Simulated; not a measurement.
## Electronic structure of Al$_{5}$InAs$_{6}$ in real space

```
Al In As
1.0
     4.09147    0.00000    0.00000
    -2.04574    3.54332    0.00000
     0.00000    0.00000   20.21850
Al In As
5 1 6
Direct
  0.66667 0.33333 0.16682
  0.66667 0.33333 0.49337
  0.66667 0.33333 0.83988
  0.33333 0.66667 0.00340
  0.33333 0.66667 0.33026
  0.33333 0.66667 0.66824
  0.66667 0.33333 0.28999
  0.66667 0.33333 0.61569
  0.66667 0.33333 0.96315
  0.33333 0.66667 0.12658
  0.33333 0.66667 0.45344
  0.33333 0.66667 0.80018
```

Space group P3m1; a structure generated by program, which may or may not match a known phase.

Computed with DFT PBE, scalar-relativistic, plane waves, PAW.

In a PAW calculation such maps are meaningful between the atoms, not at the nuclei.

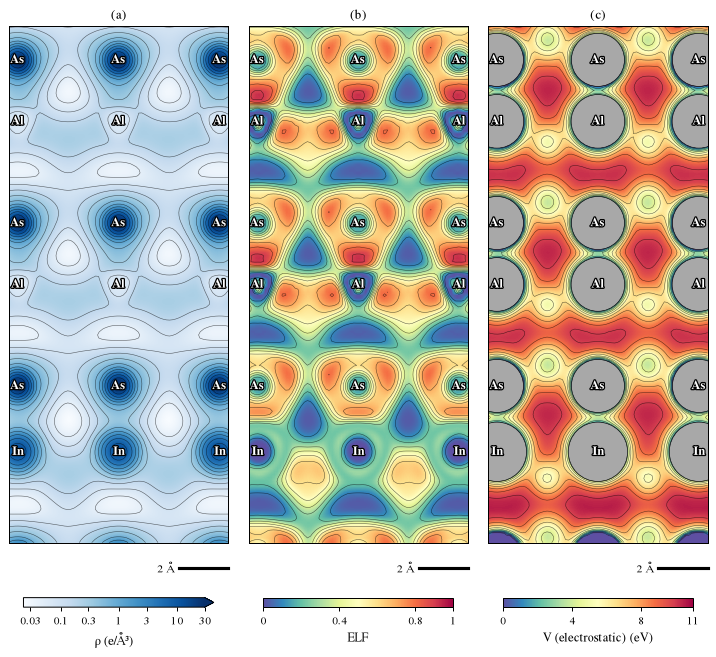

Figure 1. (a) valence charge density (pseudo); (b) electron localisation function; (c) electrostatic potential (local pseudopotential plus Hartree) felt by an electron on the (100) plane of the conventional cell. Grey discs cover the atomic cores in the potential map.

Q: Describe what can be read from this map.

A: Atoms in the plane: Al, In and As.
Al–As (2.49 Å): ρ is about 0.46 e/Å³ halfway; the ELF peaks at about 0.95 between the atoms; a shared electron pair.
In–As (2.67 Å): ρ is about 0.39 e/Å³ halfway; the ELF is about 0.55 at the midpoint.
Between the atoms the lowest density in this plane is 0.02 e/Å³.
Outside the cores the potential energy rises away from the atoms and is highest about 2.1 Å from the nearest atoms; its zero is arbitrary.

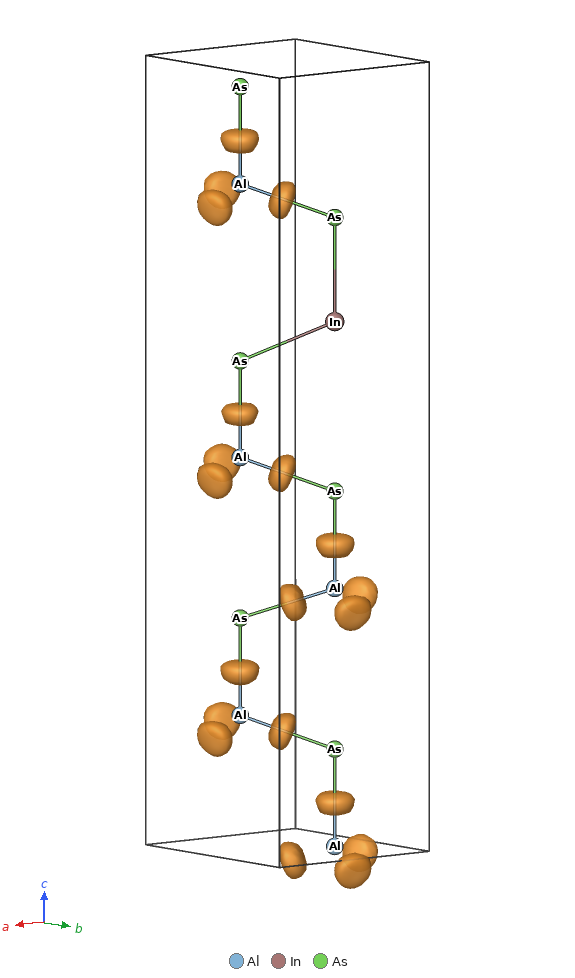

Figure 2. Isosurface of the electron localisation function at 0.85 (orange), seen at an oblique angle. Core shells and regions of very low density are left out. Sticks mark near contacts.

Q: Describe the localisation domains.

A: The ELF exceeds this value in 20 regions between bonded Al–As atoms (shared pairs), counted in one cell of 12 atoms. Regions shared between cells count once.


Al–As (2.47 Å): the ELF peaks at about 0.90 between the atoms, as expected for a covalent bond. In–As (2.59 Å): the ELF peaks at about 0.75 between the atoms.

Q: Metal or insulator at this level of theory?

A: It is gapped, with a Kohn–Sham gap of 0.93 eV on the k-point mesh, an upper bound to the gap of this method.

Time and hardware: the PBE cell relaxation behind this (12 atoms in its input) took 6.3 min of wall time on one thread of Arm Neoverse V1, with a peak memory of 0.91 GiB. Command: `dft run input.yaml --threads 1 --pin off --max-ram 2560MiB --backend cpu --events-out ev --progress --plain --runs-dir out`. The host was shared, so the time is rough. The program was a development build.
